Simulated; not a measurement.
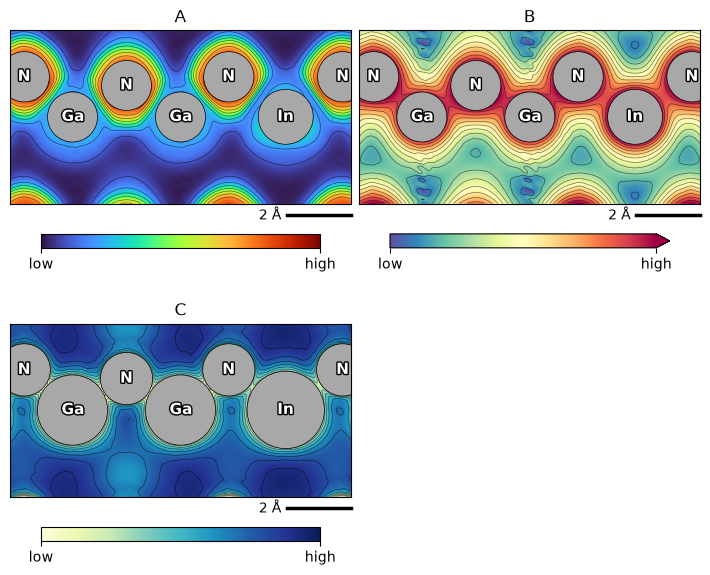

InGa2N3: 3 fields on the (100) plane of the conventional cell, with unlabelled colour scales. Grey discs cover the atomic cores.

Space group Imm2; started from the ordered alloy on zincblende lattice prototype, which need not be the ambient phase; computed pressure about 5 GPa in this cell.

Theory: DFT, PBE with spin-orbit coupling, plane waves, PAW.

Q: Match the panels to the quantities (electron localisation function, electrostatic potential energy of an electron and valence pseudo-density).

A: Panel A: electron localisation function. Panel B: valence pseudo-density. Panel C: electrostatic potential energy of an electron (low next to the atoms, rising into the space between them). From the grid: In–N (2.16 Å): ρ at the midpoint is about 0.58 e/Å³; the ELF peaks at about 0.85 in the valence shell of N, 0.6 Å from its nucleus, and is about 0.25 at the midpoint; no localised pair shows between them.

Timing: the run behind this (6 atoms in its input) took 95 s of wall time on 4 threads of Arm Neoverse V2, with a peak memory of 1.7 GiB. The host was shared, so the time is rough. The program was a development build.
